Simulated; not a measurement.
## TlBiS2: single-point calculation

The run: single-point calculation of TlBiS2 (R-3m, 4 atoms in the cell). Method and program: DFT, HSE06, plane waves, PAW, no spin polarisation (unnamed code).

The structure was built on a prototype by a generator; it need not be a known phase. The geometry comes from this level: r2SCAN.

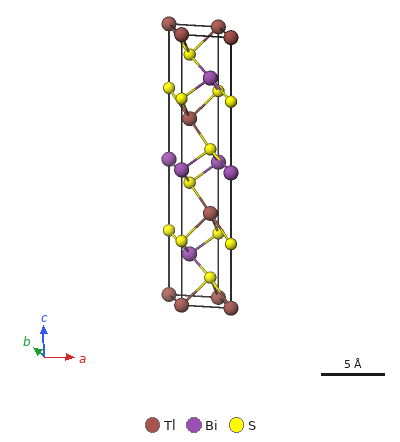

Fig. 1: The structure as given in the input (ball-and-stick view of the cell 3 times as large as that of the calculation, set on its symmetry axes, seen slightly off an axis).

**The input**
```yaml
crystal:
  lattice:
    - [2.0614890842, 1.1902012777, 7.4182535591]
    - [-2.0614890842, 1.1902012777, 7.4182535591]
    - [0.0, -2.3804025553, 7.4182535591]
  atoms:
    - { symbol: Tl, position: [1.0, 0.0, 0.0] }
    - { symbol: Bi, position: [0.5, 0.5, 0.5] }
    - { symbol: S, position: [0.236937734, 0.236937734, 0.236937734] }
    - { symbol: S, position: [0.763062266, 0.763062266, 0.763062266] }
kpoints:
  mp_grid: { grid: [4, 4, 4] }
  band_path:
    path:
      - [0.0, 0.0, 0.0]
      - [0.5, 0.5, 0.5]
      - [0.81617219, 0.18382781, 0.5]
      - [0.5, -0.18382781, 0.18382781]
      - [0.5, 0.0, 0.0]
      - [0.341913905, -0.341913905, 0.0]
      - [0.658086095, 0.0, 0.341913905]
      - [0.5, 0.0, 0.5]
    npoints: 1
hamiltonian:
  xc: hse06
scf:
  occupations: { method: fixed }
  n_extra_bands: 5
output:
  forces: true
  stress: true
  eigenvalues: true
```

Launch command:
```bash
dft run input.yaml --threads 4 --pin off --max-ram 5529MiB --backend cpu --events-out ev --progress --plain --runs-dir out
```

**The program's output**
```
Warning: output.stress: scf.convergence.dr2_threshold = 1e-7 eV (the SCF's general default) is looser than the 4e-10 eV advised for a printed stress (1e-10 eV for each atom of the cell: 4). What an SCF threshold leaves in a stress goes as its square root, and in the free energy as the threshold itself, and one threshold admits the most on a small cell: of the crystals measured, under no hybrid functional and no lock of the moments, on runs that ended without the residual-converged pass, on stresses that held no estimate of that error, the worst erred by over 100 MPa in a component at 1e-7 eV an atom and by under 5 at 1e-10. Set scf.convergence.dr2_threshold to 4e-10 eV or tighter. The threshold is an SCF's pass mark: one that does not reach it within its budget of iterations ends unconverged, or closes short of it on a stop that the run arms, and scf.convergence.dr2_threshold's page says what that costs each kind of run
Warning: output.stress: scf.exx.energy_threshold = 1e-6 eV is looser than the 4e-8 eV advised for a stress under a hybrid functional (1e-8 eV for each atom of the cell: 4). Every SCF of the exchange loop can meet its threshold on dr2 while the loop round them stops early: no threshold on dr2 bounds what that leaves in the stress. Set scf.exx.energy_threshold to 4e-8 eV or tighter. The threshold is the loop's pass mark: a loop that does not reach it within its budget of cycles ends unconverged, and scf.exx.energy_threshold's page has the law
basis.fft_grid_basis auto: the FFT boxes are laid along the combinations [[1, 0, -1], [0, 1, -1], [0, 0, 1]] of the cell's own vectors, 4.123, 4.123 and 7.791 Å long. The dense box has 30×30×54 points. Along the cell's own vectors, as sized, it would have 54×54×54, 3.24 times as many. Of the 12 symmetry operations that the crystal satisfies within crystal.symmetry.tolerance (time reversal apart; of a slab, those that keep its plane) the dense box along the cell's own vectors carries 12, and the one as laid loses 8 of those. basis.fft_grid_basis: typed keeps the cell's own vectors: state it where this run's energies or levels are differenced outside the engine with another run's, or held beside a run that keeps those vectors.
scf.n_extra_bands = 5 over 20 filled bands (N_el = 40.0): the run solves 25 bands
Engine: dft, aarch64-unknown-linux-gnu
Pseudopotentials: kind: paw
Pseudopotential: Tl, paw, valence charge 13, recommended cutoff 420 eV (normal), Tl.paw
Pseudopotential: Bi, paw, valence charge 15, recommended cutoff 420 eV (normal), Bi.paw
Pseudopotential: S, paw, valence charge 6, recommended cutoff 420 eV (normal), S.paw
Functional definition: HSE06
  parameter a = 0.25
  parameter omega = 0.11/bohr
  exchange = pbe_x - a*pbe_x_sr(omega) + a*exact_x_sr(omega)
  correlation = pbe_c
davidson cushion auto → on  (no smearing: the cushion is to keep the highest requested band from converging to the state above it; pin scf.eigensolver.cushion to override)
Crystal: 4 atoms, lattice volume = 109.208 Å³
Basis set: ecut = 420 eV, 2113 PW (Γ), FFT grids on a1−a3, a2−a3, a3, exchange–correlation on 60×60×108 points (8 copies of the dense FFT grid, shifted against one another)
Bands: 25, of which v1, the nominal top of the filled ones, is band 20 counted from 1 (19 counted from 0)
Symmetry: 12 space group operations
Space group: R-3m (ITA 166), of the structure as read, at distance tolerance 4.8e-5 Å
k-points: 13 of 64
Non-local potential: Tl, projectors of the file, l = 0: 2, l = 1: 2, l = 2: 2, l = 3: 1
Non-local potential: Bi, projectors of the file, l = 0: 2, l = 1: 2, l = 2: 2, l = 3: 2
Non-local potential: S, projectors of the file, l = 0: 2, l = 1: 2, l = 2: 2
PAW form: soft (Blöchl's): semilocal exchange-correlation on the pseudo side does not see the compensation charge
PAW frozen core: Tl, regenerated for the run's functional, and the local potential with it (the file was generated under x = pbe(κ = 0.804, μ = 0.2195149727645171), c = pbe(β = 0.06672455060314922))
PAW frozen core: Bi, regenerated for the run's functional, and the local potential with it (the file was generated under x = pbe(κ = 0.804, μ = 0.2195149727645171), c = pbe(β = 0.06672455060314922))
PAW frozen core: S, regenerated for the run's functional, and the local potential with it (the file was generated under x = pbe(κ = 0.804, μ = 0.2195149727645171), c = pbe(β = 0.06672455060314922))
PAW one-centre angular grid: Tl, 590 points (default); XC on 64 Gauss nodes
PAW one-centre angular grid: Bi, 590 points (default); XC on 64 Gauss nodes
PAW one-centre angular grid: S, 110 points (default); XC on 64 Gauss nodes
Initial density: superposition of atomic densities (neutral atoms: chi_scale 0, normalization atom), corrected by the library's trained network
Initial wavefunctions: pseudopotential atomic-orbital guess
Functional: x = pbe(κ = 0.804, μ = 0.2195149727645171), c = pbe(β = 0.06672455060314922), warm-up for x = pbe(κ = 0.804, μ = 0.2195149727645171) + 0.25 (exact − pbe) at short range (hse, ω = 0.20786987370883472 Å⁻¹), c = pbe(β = 0.06672455060314922); HSE06 as pw.x's `hse` composes it (authors' and Libxc's form: `xc: wpbeh`)
SCF iter   1: F=—  HF=-25646.524503 eV  |F-HF|=—  |Δ(HF+E_count)|=         —  Δρ=1.08e-3  dr2=1.88e-3  ethr=1.77e-3  ⟨swp⟩=8.5  Hψ=1447  notcnv=0
preconditioner: auto → none  [insulator: Δε(μ)=0.471 eV  Ē_g=10.429 eV  n_scr=28 (ndim 8)  ℏωp=19.5 eV  f_vac=0.008]
SCF iter   2: F=—  HF=-25646.526190 eV  |F-HF|=—  |Δ(HF+E_count)|=   1.69e-3  Δρ=4.02e-4  dr2=7.04e-4  ethr=4.71e-6  ⟨swp⟩=5.6  Hψ=1316  notcnv=0  defer=4
SCF iter   3: F=—  HF=-25646.526119 eV  |F-HF|=—  |Δ(HF+E_count)|=   7.10e-5  Δρ=2.45e-4  dr2=8.47e-5  ethr=1.76e-6  ⟨swp⟩=3.8  Hψ=848  notcnv=0  defer=1
SCF iter   4: F=-25646.526187 eV  HF=-25646.526168 eV  |F-HF|=1.92e-5  |Δ(HF+E_count)|=   4.88e-5  Δρ=1.24e-4  dr2=1.31e-5  ethr=2.12e-7  ⟨swp⟩=3.5  Hψ=846  notcnv=0
SCF 1 stopped early in 4 iterations: F = -25646.526187 eV  dr2 = 1.31e-5
  greatest PAW one-centre occupation: 0.990 electrons in one spin orbital (limit 2), on the Bi atom at site 1 (counted from 0), in its partial waves of l = 2
Initial density: handed on by an earlier stage of this run
Initial wavefunctions: those handed on with the density
Functional: x = pbe(κ = 0.804, μ = 0.2195149727645171) + 0.25 (exact − pbe) at short range (hse, ω = 0.20786987370883472 Å⁻¹), c = pbe(β = 0.06672455060314922); HSE06 as pw.x's `hse` composes it (authors' and Libxc's form: `xc: wpbeh`)
Exchange kernel: α = 0.2500, screened, ω = 0.2079 Å⁻¹, Wigner–Seitz truncation, v(0) = 1038.1406 eV·Å³, q-mesh 4×4×4, nearest image of the exchange supercell L = 16.49 Å, pair-density grid 24×24×50, without the augmentation charges, whose exchange is taken in its separable form by FFT convolution over the k-point mesh (the finest that the files' search goes to), smooth part of the exact exchange by density-matrix convolution
Frozen-core exchange: fock
SCF iter   1: F=—  HF=-25654.636971 eV  |F-HF|=—  |Δ(HF+E_count)|=         —  Δρ=5.05e-3  dr2=2.89e-2  ethr=3.26e-7  ⟨swp⟩=9.0  Hψ=2080  notcnv=0
preconditioner: auto → none  [insulator: Δε(μ)=0.914 eV  Ē_g=12.002 eV  n_scr=28 (ndim 8)  ℏωp=19.5 eV  f_vac=0.009]
SCF iter   2: F=—  HF=-25654.628686 eV  |F-HF|=—  |Δ(HF+E_count)|=   8.28e-3  Δρ=1.87e-3  dr2=5.85e-3  ethr=3.26e-7  ⟨swp⟩=5.5  Hψ=1432  notcnv=0
SCF iter   3: F=—  HF=-25654.638669 eV  |F-HF|=—  |Δ(HF+E_count)|=   9.98e-3  Δρ=1.41e-3  dr2=3.69e-3  ethr=3.26e-7  ⟨swp⟩=5.6  Hψ=1437  notcnv=0
SCF iter   4: F=—  HF=-25654.637661 eV  |F-HF|=—  |Δ(HF+E_count)|=   1.01e-3  Δρ=1.98e-4  dr2=1.05e-4  ethr=3.26e-7  ⟨swp⟩=5.0  Hψ=1227  notcnv=0
SCF iter   5: F=—  HF=-25654.637946 eV  |F-HF|=—  |Δ(HF+E_count)|=   2.85e-4  Δρ=2.19e-4  dr2=1.71e-4  ethr=1.32e-7  ⟨swp⟩=4.5  Hψ=1023  notcnv=0
iter 6 solved again at ethr=6.77e-9 eV; its pass at ethr=1.32e-7 eV (dr2=2.71e-6 eV) is discarded
SCF iter   6: F=-25654.637902 eV  HF=-25654.637905 eV  |F-HF|=2.26e-6  |Δ(HF+E_count)|=   4.13e-5  Δρ=3.76e-5  dr2=3.85e-6  ethr=6.77e-9  ⟨swp⟩=3.3  Hψ=1701  notcnv=0
SCF 2 stopped early in 6 iterations: F = -25654.637902 eV  dr2 = 3.85e-6
  Residual-converged pass: ⟨swp⟩=4.0  Hψ=1010  notcnv=0  max |occ|·‖R‖ = 6.3e-6 eV (tolerance 6.7e-6 eV)  dr2=3.96e-6  dr2_onsite=5.21e-8  max |Δocc| = 0.0e0
hybrid outer 1: dexx = +1.140e-2 eV, tail = 3.11e-5 eV
Exchange kernel: α = 0.2500, screened, ω = 0.2079 Å⁻¹, Wigner–Seitz truncation, v(0) = 1038.1406 eV·Å³, q-mesh 4×4×4, nearest image of the exchange supercell L = 16.49 Å, pair-density grid 24×24×50, without the augmentation charges, whose exchange is taken in its separable form by FFT convolution over the k-point mesh (the finest that the files' search goes to), smooth part of the exact exchange by density-matrix convolution
Frozen-core exchange: fock
SCF iter   1: F=—  HF=-25654.637542 eV  |F-HF|=—  |Δ(HF+E_count)|=         —  Δρ=3.20e-5  dr2=1.12e-6  ethr=3.88e-7  ⟨swp⟩=2.3  Hψ=719  notcnv=0
preconditioner: auto → none  [insulator: Δε(μ)=0.914 eV  Ē_g=11.960 eV  n_scr=28 (ndim 8)  ℏωp=19.5 eV  f_vac=0.011]
SCF iter   2: F=—  HF=-25654.637542 eV  |F-HF|=—  |Δ(HF+E_count)|=   3.57e-8  Δρ=1.37e-5  dr2=2.02e-7  ethr=2.54e-9  ⟨swp⟩=4.5  Hψ=1177  notcnv=0
SCF iter   3: F=—  HF=-25654.637542 eV  |F-HF|=—  |Δ(HF+E_count)|=   3.77e-7  Δρ=3.59e-6  dr2=5.05e-8  ethr=2.77e-10  ⟨swp⟩=4.6  Hψ=996  notcnv=0  defer=4
SCF iter   4: F=—  HF=-25654.637542 eV  |F-HF|=—  |Δ(HF+E_count)|=   5.31e-9  Δρ=2.11e-6  dr2=1.05e-8  ethr=9.59e-11  ⟨swp⟩=3.8  Hψ=865  notcnv=0
SCF iter   5: F=-25654.637542 eV  HF=-25654.637542 eV  |F-HF|=9.17e-10  |Δ(HF+E_count)|=   2.81e-9  Δρ=1.03e-6  dr2=1.30e-9  ethr=2.52e-11  ⟨swp⟩=3.0  Hψ=815  notcnv=0
SCF 3 converged in 5 iterations: F = -25654.637542 eV  dr2 = 1.30e-9
  Residual-converged pass: ⟨swp⟩=3.6  Hψ=911  notcnv=0  max |occ|·‖R‖ = 6.2e-7 eV (tolerance 6.3e-7 eV)  dr2=1.25e-9  dr2_onsite=1.42e-10  max |Δocc| = 0.0e0
```

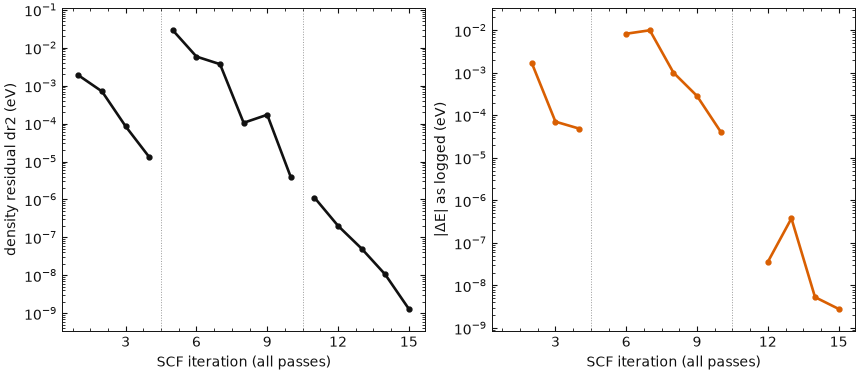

Fig. 2: Convergence of the self-consistent field: density residual dr2 and size of the energy change against the SCF iteration. The run starts with a semilocal functional; after that each stretch between dotted lines is one SCF of the hybrid functional between two exact rebuilds of the exchange operator by the outer loop. Early passes are stopped at a loose threshold. The passes take 4, 6 and 5 iterations.

```
hybrid outer 2: dexx = +4.111e-7 eV, tail = 9.12e-9 eV, Δε = 1.58e-3 eV (about 3.53e-5 eV left of the loop's levels), ΔF = 6.14e-3 eV/Å (tail 8.06e-4)
NSCF: frozen V_eff on 8 k-points
hybrid SCF converged: 2 outer / 11 inner (+4 warm-up), last move |dexx| = 4.11e-7 eV, tail = 9.12e-9 eV
Stability not checked: this state was not tested for a lower state beside it, because the functional holds exact exchange (a hybrid, or Hartree-Fock), whose exchange loop this test does not read (fock_operator; see scf.lower_state_search)
Free energy (F): -25654.637542 eV
Frozen-core exchange: fock
Harris-Foulkes:  -25654.637542 eV  (|F-HF|=9.17e-10)
Internal energy: -25654.637542 eV  (E = F + TS)
E sigma→0 (E₀):  -25654.637542 eV
Fermi energy:    7.315580 eV
--- Per-component energies (eV) ---
  E_band       = -201.969368
  E_kinetic    = 844.120269
  E_local      = -2859.340759  (includes V_loc(G=0)·N_el)
  E_nonlocal   = 938.237594
  E_hartree    = 982.882532
  E_xc         = -461.845814
  E_vxc        = -369.559830  (∫ρ·V_xc dr)
  E_exx        = -85.029982  (= α·E_x^exact, valence–valence)
  E_paw        = -22065.426900  (= ΣΔE_a)
  E_vpaw       = -551.130648  (= ΣTr[D̂ρ^β])
  E_aug_tail   = -0.000395  (compensation charges beyond the density's cutoff)
  E_ewald      = -2948.702769
  E_core_change = 0.468683  (= ΣΔE_core)
  E_smearing   = -0.000000  (= −TS)
  E_closure    = -0.000001  (closes the sum)
  Σ components = -25654.637542   (vs F -25654.637542, Δ=-3.64e-12)
--- Forces (eV/Å), atoms counted from 1 ---
  atom   1  Tl     0.00000000    -0.00000000     0.00000000
  atom   2  Bi     0.00000000     0.00000000     0.00000000
  atom   3  S      0.00000000    -0.00000000    -0.09927698
  atom   4  S      0.00000000     0.00000000     0.09927698
  max |Σ_I F_I| component: 1.31e-31 eV/Å
--- Stress (GPa, compression-positive) ---
       -0.334679       0.000000       0.000000
        0.000000      -0.334679      -0.000000
        0.000000      -0.000000      -0.358199
  P = ⅓ Tr σ = -0.3425 GPa (-3.425 kbar)
--- Band table (eV; the first three rows and the last of 13) ---
  k-point 0: bands = ["-17.7922", "-17.7922", "-17.7867", "-17.7675", "-17.7675", "-8.1840", "-6.3059", "-4.9625", "-4.9625", "-4.9079", "-4.8628", "-4.8628", "-2.4837", "1.5444", "4.7866", "4.8666", "4.8666", "5.4690", "5.4690", "7.3156", "8.2293", "9.8667", "9.8667", "13.5859", "14.5062"]
  k-point 1: bands = ["-17.8061", "-17.7872", "-17.7798", "-17.7687", "-17.7599", "-7.5949", "-6.1640", "-4.9637", "-4.9082", "-4.8717", "-4.8697", "-4.8143", "-2.8693", "1.1206", "2.9214", "4.0781", "4.6771", "5.3575", "5.8539", "6.2248", "9.8583", "10.2024", "10.8094", "12.3024", "12.9336"]
  k-point 2: bands = ["-17.8205", "-17.7867", "-17.7805", "-17.7618", "-17.7478", "-6.4520", "-6.2616", "-4.9785", "-4.8892", "-4.8570", "-4.8443", "-4.7397", "-3.8750", "1.1999", "2.5782", "3.5406", "4.2554", "4.9472", "5.1500", "5.1527", "10.3193", "10.5847", "11.3595", "12.2553", "12.8899"]
  k-point 12: bands = ["-17.7923", "-17.7923", "-17.7867", "-17.7675", "-17.7675", "-8.1222", "-6.4838", "-4.9626", "-4.9626", "-4.9060", "-4.8628", "-4.8628", "-2.0576", "0.8907", "4.9144", "4.9144", "5.3872", "5.3872", "5.5043", "6.6175", "9.0787", "10.1211", "10.1211", "11.8744", "13.5332"]
```

**File bands.tsv**
```
# k_distance	band_0	band_1	band_2	band_3	band_4	band_5	band_6	band_7	band_8	band_9	band_10	band_11	band_12	band_13	band_14	band_15	band_16	band_17	band_18	band_19	band_20	band_21	band_22	band_23	band_24
# fermi_ev = 7.315580
# lock_threshold_ev = 1e-6
# [0, 0, 0] at k_distance = 0.000000
# [0.5, 0.5, 0.5] at k_distance = 0.423495
# [0.81617219, 0.18382781, 0.5] at k_distance = 1.387152
# [0.5, -0.18382781, 0.18382781] at k_distance = 1.683661
# [0.5, 0, 0] at k_distance = 2.243947
# [0.341913905, -0.341913905, 0] at k_distance = 2.784263
# [0.658086095, 0, 0.341913905] at k_distance = 3.070204
# [0.5, 0, 0.5] at k_distance = 3.552033
# levels_relative_to = fermi_ev
# free_energy_ev = -25654.637542
# largest_residual_norms_ev = 1.112e-4 1.114e-4 1.703e-4 1.534e-4 2.260e-4 3.613e-4 3.529e-4 3.864e-4 4.126e-4 4.312e-4 2.869e-4 2.888e-4 3.216e-4 6.833e-4 8.395e-4 8.663e-4 7.626e-4 8.358e-4 1.067e-3 1.445e-3 1.034e-3 9.007e-4 1.103e-3 1.714e-3 1.253e-3
0.000000	-25.107827	-25.107827	-25.102302	-25.083101	-25.083101	-15.499606	-13.621456	-12.278068	-12.278068	-12.223446	-12.178364	-12.178364	-9.799263	-5.771217	-2.528969	-2.448987	-2.448987	-1.846586	-1.846586	0.000000	0.913690	2.551082	2.551082	6.270295	7.190657
0.423495	-25.107831	-25.107831	-25.102301	-25.083101	-25.083101	-15.437798	-13.799368	-12.278203	-12.278203	-12.221609	-12.178348	-12.178348	-9.373159	-6.424855	-2.401133	-2.401133	-1.928414	-1.928414	-1.811296	-0.698043	1.763149	2.805496	2.805496	4.558780	6.217665
1.387152	-25.120990	-25.116738	-25.084444	-25.077892	-25.074183	-13.511651	-13.410307	-12.234296	-12.209132	-12.160235	-12.103831	-12.091812	-11.627359	-5.978673	-4.896524	-4.459965	-3.717905	-2.601722	-1.779571	-1.283901	2.922983	2.927668	4.322640	4.360049	5.166432
1.683661	-25.120990	-25.116738	-25.084444	-25.077892	-25.074183	-13.511651	-13.410307	-12.234296	-12.209132	-12.160235	-12.103831	-12.091812	-11.627359	-5.978673	-4.896524	-4.459965	-3.717905	-2.601722	-1.779571	-1.283901	2.922983	2.927668	4.322640	4.360049	5.166432
2.243947	-25.136072	-25.102324	-25.096040	-25.077356	-25.063332	-13.767622	-13.577134	-12.294037	-12.204761	-12.172607	-12.159851	-12.055266	-11.190585	-6.115713	-4.737386	-3.774997	-3.060220	-2.368423	-2.165616	-2.162912	3.003742	3.269128	4.043885	4.939690	5.574312
2.784263	-25.120017	-25.117756	-25.084268	-25.076969	-25.075201	-13.461984	-13.447020	-12.230769	-12.212031	-12.160476	-12.105514	-12.093002	-11.634744	-5.924426	-5.000501	-4.400833	-3.835550	-2.591967	-1.814566	-1.057196	2.396385	3.359238	4.059563	4.715130	4.932760
3.070204	-25.120017	-25.117756	-25.084268	-25.076969	-25.075201	-13.461984	-13.447020	-12.230769	-12.212031	-12.160476	-12.105514	-12.093002	-11.634744	-5.924426	-5.000501	-4.400833	-3.835550	-2.591967	-1.814566	-1.057196	2.396385	3.359238	4.059563	4.715130	4.932760
3.552033	-25.136079	-25.102318	-25.096057	-25.077362	-25.063329	-13.706173	-13.627509	-12.310802	-12.203851	-12.168081	-12.159824	-12.108062	-11.129589	-5.664375	-5.391903	-3.915206	-3.819456	-1.950001	-1.853676	-0.233783	1.030202	2.466019	3.101984	5.057664	5.945307
```

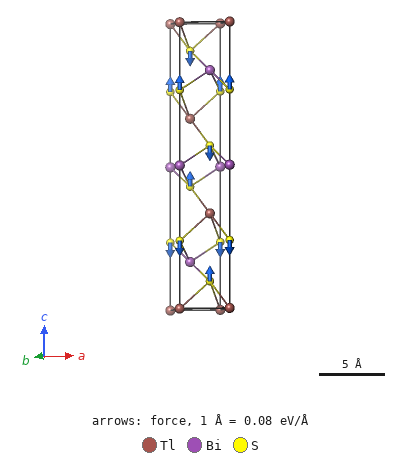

Fig. 3: Forces on the atoms as blue arrows (ball-and-stick view of the cell 3 times as large as that of the calculation, set on its symmetry axes, seen at an oblique angle). The largest act on S3, S4 (0.10 eV/Å). Atoms are counted from 1 in the order of the input and aren't labelled in the picture. The geometry is not a stationary point of this energy.

**Summary**

| quantity | value |
| --- | --- |
| outcome | converged |
| space group (tolerance 0.01 Å) | R-3m (166) |
| electrons treated | 40 |
| free energy | −25654.6375 eV |
| Fermi energy | 7.316 eV |
| gap on the k-point mesh | 0.91 eV |
| pressure | −0.34 GPa |
| largest force (length of the vector) | 0.099 eV/Å |
| hardware | 4 threads of Arm Neoverse V2, 24 GiB of memory available, shared host |
| wall time | 45 s (CPU time 2.7 min) |
| peak memory | 1.9 GiB |

**Notes**

Warnings of the run: the exchange loop's threshold is looser than advised for the stress; the SCF threshold is looser than advised for the printed stress. Spin–orbit coupling is left out, which matters for Bi and Tl.
